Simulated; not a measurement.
The coordinates of a crystal:

```yaml
crystal:
  lattice:
    - [-5.23799, 0.06726, -0.11587]
    - [0.11587, -0.14747, 5.41913]
    - [2.60967, 5.15656, 2.62003]
  atoms:
    - { symbol: Sr, position: [0.00000, 0.00000, 0.00000] }
    - { symbol: Sr, position: [0.43969, 0.49893, 0.96202] }
    - { symbol: Sr, position: [0.27792, 0.19301, 0.52480] }
    - { symbol: Sr, position: [0.74165, 0.69466, 0.49920] }
    - { symbol: O, position: [0.22361, 0.72233, 0.45966] }
    - { symbol: O, position: [0.75489, 0.24703, 0.45315] }
    - { symbol: O, position: [0.97128, 0.50207, 0.98270] }
    - { symbol: O, position: [0.43809, 0.97284, 0.98643] }
```

Work out the structure from the coordinates.

Its composition is SrO. No point symmetry survives, so the space group is P1. It is a distorted form of a face-centred cubic structure, space group Fm-3m (No. 225) within 0.60 Å: rock salt (NaCl type). The cell has 8 atoms, namely 4 Sr, 4 O. The polyhedra are SrO6 octahedra; they share corners and edges. The coordination shell of Sr holds six O in a distorted octahedral arrangement at 2.35 to 2.91 Å. O is linked to six Sr in a distorted octahedral arrangement at 2.35 to 2.91 Å. The bonds build a three-dimensional framework.

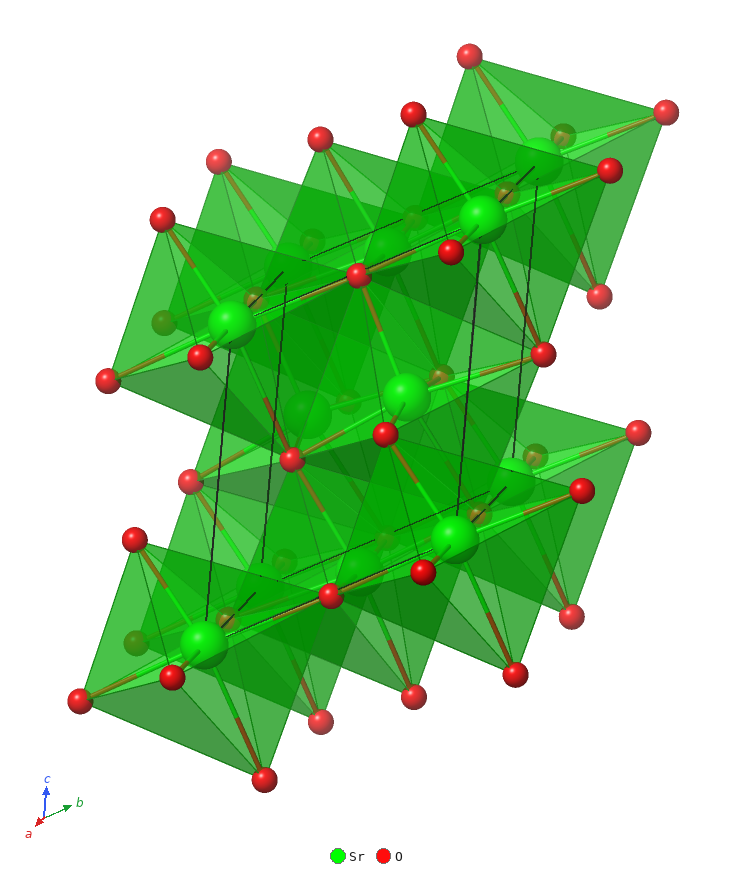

Drawn in the polyhedral manner and seen slightly off an axis. The edges of the unit cell are marked. Some atoms of the next cells are drawn as well.

Where the cell comes from: a known structure type with the cell strained and the atoms shaken on purpose. No relaxation was applied. It went into a calculation with the program.

At this level of theory the cell isn't at rest (force components up to 1.3 eV/Å), so its distances can differ from those at equilibrium, the more so the softer the solid.

The run behind this (8 atoms in its input) took 31 s (wall time) on 2 threads (processor not recorded). The program was a development build.
